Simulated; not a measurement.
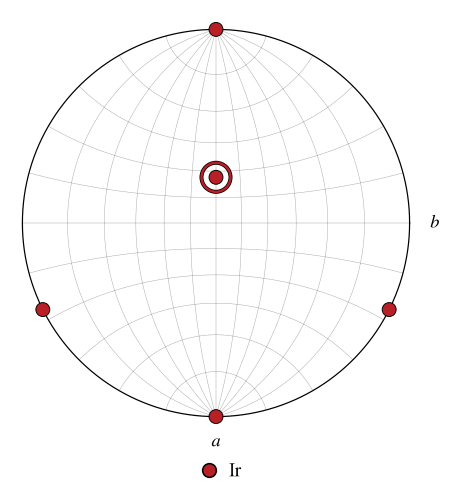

For Ir, the input geometry of an electronic-structure calculation (not necessarily at equilibrium); the starting structure was generated, so it need not be a known form of this composition: directions from one iridium atom at (1/4, 0, 1/2) to its bonded neighbours, in stereographic projection down c (filled: above the plane of the page or in it, open: below). Geometry calculated from the standardised cell; symmetry tolerance 0.002 Å.

Neighbours are counted up to 2.74 Å for Ir.

```cif
data_structure
_symmetry_space_group_name_H-M 'P 1'
_symmetry_Int_Tables_number 1
_cell_length_a 4.8916
_cell_length_b 4.8916
_cell_length_c 4.8916
_cell_angle_alpha 90.000
_cell_angle_beta 90.000
_cell_angle_gamma 90.000
_cell_volume 117.05
loop_
_atom_site_label
_atom_site_type_symbol
_atom_site_fract_x
_atom_site_fract_y
_atom_site_fract_z
_atom_site_occupancy
Ir1 Ir 0.00000 0.00000 0.00000 1
Ir2 Ir 0.50000 0.50000 0.50000 1
Ir3 Ir 0.25000 0.00000 0.50000 1
Ir4 Ir 0.75000 0.00000 0.50000 1
Ir5 Ir 0.50000 0.25000 0.00000 1
Ir6 Ir 0.50000 0.75000 0.00000 1
Ir7 Ir 0.00000 0.50000 0.25000 1
Ir8 Ir 0.00000 0.50000 0.75000 1
```

> How many neighbours are there, and at what angles?

6: 2 Ir at 2.45 Å, 4 Ir at 2.73 Å. Angles between bonds: 63° (4×), 102° (4×), 117° (4×), 127° (2×), 180° (1×).

> What is the site's symmetry in the crystal?

Point group -42m (D2d), order 8: one −4 axis, two twofold axes, two mirror planes. In No. 223, Pm-3n this is Wyckoff position 6c.

Run time: the run behind this (8 atoms in its input) needed 2.4 s (wall time) on 4 threads of Arm Neoverse V1, with a peak memory of 0.54 GiB. Command: `dft run input.yaml --threads 4 --pin off --max-ram 8192MiB --backend cpu --events-out ev --progress --plain --runs-dir out`. The host was shared, so the time is rough. The program was a development build.
